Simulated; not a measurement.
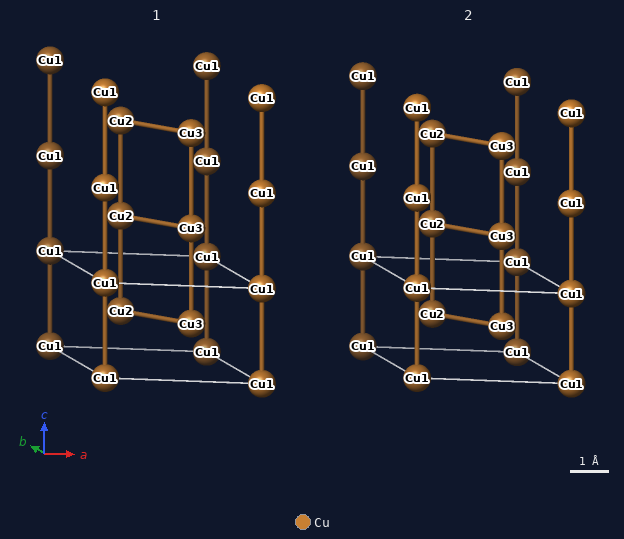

Two geometries of a crystal of Cu (built on the omega_191 type) (coarse preliminary run), drawn at one scale. One is the start of a relaxation, the other its converged end. The picture is a ball-and-stick view of the cell of the calculation, repeated 1 × 1 × 3 with one cell outlined, seen slightly off an axis.

Computed with DFT PBE, scalar-relativistic, plane waves, PAW. Set-up: plane-wave cutoff 420 eV; k-point mesh 6 × 6 × 6; occupations gaussian; smearing width 0.1 eV; no spin polarisation; cell and atoms relaxed; force threshold 0.04 eV/Å; at most 70 steps.

> Which of the two is the end point?

Structure 2 is the relaxed one. Case: omega type (P6/mmm, No. 191). After 3 accepted moves (4 points after the start) the energy has fallen by 0.124 eV per cell of the calculation. All forces vanish by symmetry, so only the cell relaxes. The pressure goes from −9.24 to 0.03 GPa. The SCF was repeated once at an unchanged geometry on a basis and grid sized afresh for the cell, which shifted the energy by 2.9 meV per cell of the calculation at most. No atom moves by more than 0.005 Å relative to the cell. The volume changes by −8.3 %, with a = b 4.220 → 4.155 Å (−1.5 %), c 2.587 → 2.448 Å (−5.4 %). Some distances before and after: Cu1–Cu1 2.587 → 2.448 Å, Cu2–Cu3 2.436 → 2.399 Å. The space group stays P6/mmm (No. 191).

Limits of the set-up: the k-point mesh is coarse for a cell with partly filled bands.

Run time: the PBE cell relaxation behind this (3 atoms in its input) took 12 s on one thread (processor not recorded). The program was a development build.
